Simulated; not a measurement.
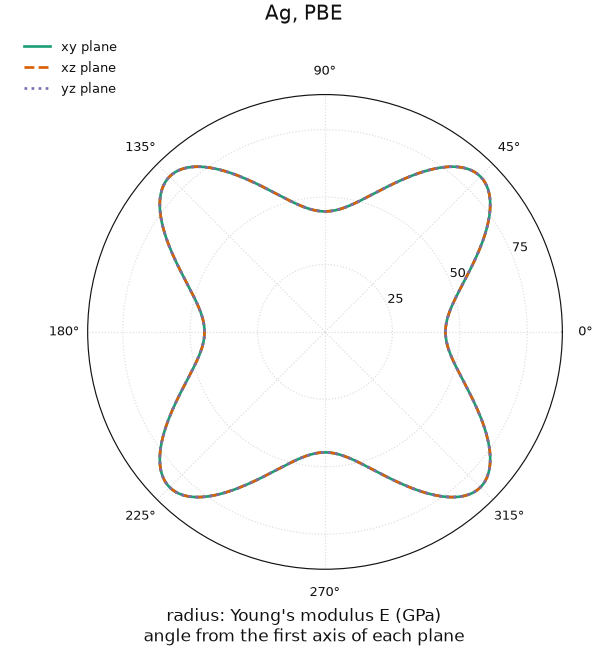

Plotted: Young's modulus as a function of direction in the xy, xz and yz planes for Ag, space group Fm-3m (No. 225).

Structure:
```yaml
crystal:
  lattice:
    - [0.00000, 2.07416, 2.07416]
    - [2.07416, 0.00000, 2.07416]
    - [2.07416, 2.07416, 0.00000]
  atoms:
    - { symbol: Ag, position: [0.50000, 0.50000, 0.50000] }
```

Calculation: elastic stress-strain coefficients at zero temperature from small strains of the given cell, Voigt order xx yy zz yz xz xy, Cartesian axes of the cell vectors; plane waves with PAW datasets, Γ-centred k mesh. Level: PBE, no spin polarisation.

- wave cutoff: 420 eV
- k mesh: 24×24×24
- occupations: Fermi–Dirac
- smearing width: 0.15 eV
- ions: relaxed
- strain amplitude: 0.005

### How anisotropic is Young's modulus?

Over all directions E runs from 45 to 112 GPa, a ratio of 2.5, a strong anisotropy.

### What is E along the Cartesian axes and along their diagonal?

E is 45 GPa along x, y and z alike, and 112 GPa along the body diagonal x + y + z.

Note: metal sensitive to the k mesh.

The PBE elastic-constant run behind this took 4.7 min on one thread of Arm Neoverse N1, with a peak memory of 0.72 GiB. Command: `dft run input.yaml --threads 1 --pin off --max-ram 2560MiB --backend cpu --events-out ev --progress --plain --runs-dir out`. The host was shared with other jobs. The program was a development build.
